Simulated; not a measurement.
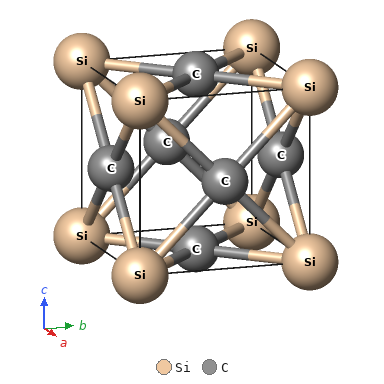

Ball-and-stick drawing of the structure, looking slightly off an axis. The wireframe shows the conventional unit cell. Cell: a = 3.20 Å, b = 3.20 Å, c = 3.20 Å, α = 90.00°, β = 90.00°, γ = 90.00°.

Origin of the cell: a structure type filled with these elements by a generator (whether the compound takes this form wasn't checked). Earlier steps of the study may have refined or changed the cell and positions. The program was used for an electronic-structure calculation on it.

What does the picture show?

Formula: SiC$_{3}$. Space group: Pm-3m (No. 221). Lattice: primitive cubic. It belongs to the family called Cu₃Au (L1₂) type. Cell content 1 Si, 3 C; Z = 1. The neighbours of Si are twelve C in a cuboctahedral arrangement at about 2.3 Å. Each C atom is coordinated by four Si in a square planar arrangement at about 2.3 Å. The bonds build a three-dimensional framework.

The calculation: DFT PBE, scalar-relativistic, plane waves, PAW, with plane waves up to 420 eV, 14×14×14 k-mesh, Gaussian smearing of 0.1 eV, no spin polarisation.

Classify it as metallic or gapped, with the value.

No gap: in this calculation bands cross the Fermi level.

Predict the Bader charges.

Si +1.88 e; C -0.63 e.

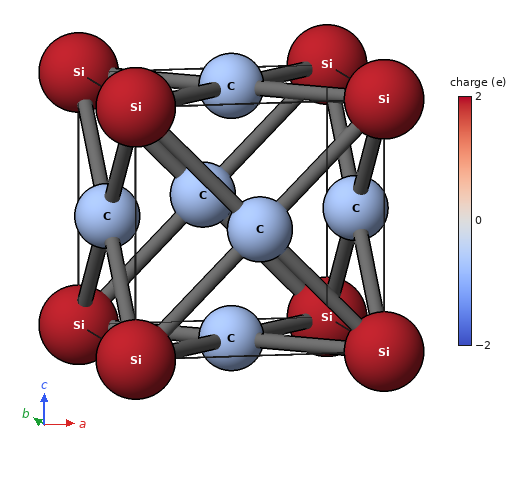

The atoms coloured by those charges. The run's cell of 4 atoms is drawn.

Can this geometry be taken as optimised?

Yes. All forces vanish to within 0.01 eV/Å. The pressure is 0.0 GPa, close to zero.

The PBE single point behind this (4 atoms in its input) took 26 s of wall time on one thread of Arm Neoverse V1, with a peak memory of 0.33 GiB. Command: `dft run input.yaml --threads 1 --pin off --max-ram 2048MiB --backend cpu --events-out ev --progress --plain --runs-dir out`. The host was shared, so the time is rough. The program was a development build.
